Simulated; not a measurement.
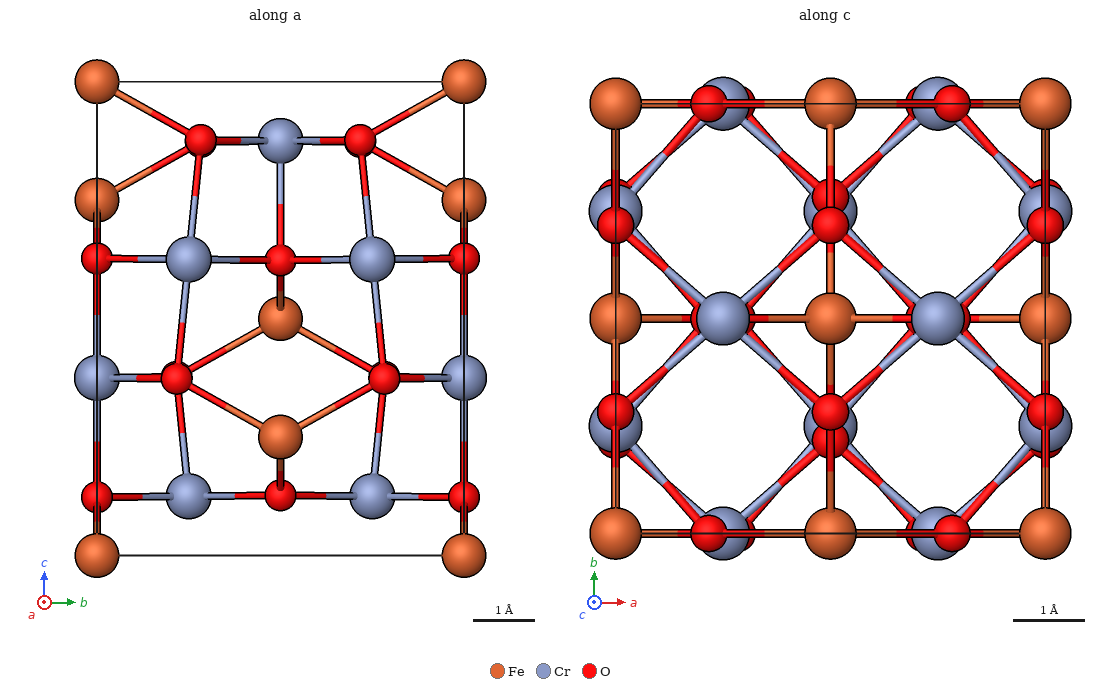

Shown here is a ball-and-stick view of the crystal, taken along the a axis and along the c axis. One conventional unit cell is framed, with atoms on its boundary repeated.

Cr2FeO4, space group I4_1/amd (No. 141), a = 6.06 Å, b = 6.06 Å, c = 7.82 Å, α = 90.00°, β = 90.00°, γ = 90.00°.

Level of theory and settings: unnamed code, DFT, PAW plane waves, PBE+U, a plane-wave cutoff of 420 eV, k-points about 0.37 Å⁻¹ apart, Methfessel-Paxton smearing of 0.079 eV, U_eff = 4.12 eV on Cr d, U_eff = 5.60 eV on Fe d, collinear spins. The state is antiferromagnetic, in a cell of 14 atoms.

> Classify it as metallic or gapped, with the value.

A semiconductor at this level, with a gap of 2.96 eV on the k-mesh (the true edges may lie between mesh points, so the gap can be somewhat smaller).

> State the hydrostatic pressure.

The computed pressure is 12.4 GPa (compressed: it would expand). The stress isn't hydrostatic: its largest component is 15.0 GPa in size.

About the cell: it is a generated cell, made by putting these elements into a known structure type (the compound may or may not exist in this form), and it is unrelaxed. A calculation with the program used it as input.

At this level of theory the cell isn't at rest (compressed, at 12 GPa), so its distances can differ from those at equilibrium, the more so the softer the solid, and its magnetic state may change on relaxation.

Cost: the run behind this (14 atoms in its input) took 2.7 min on 2 threads (processor not recorded). The program was a development build.
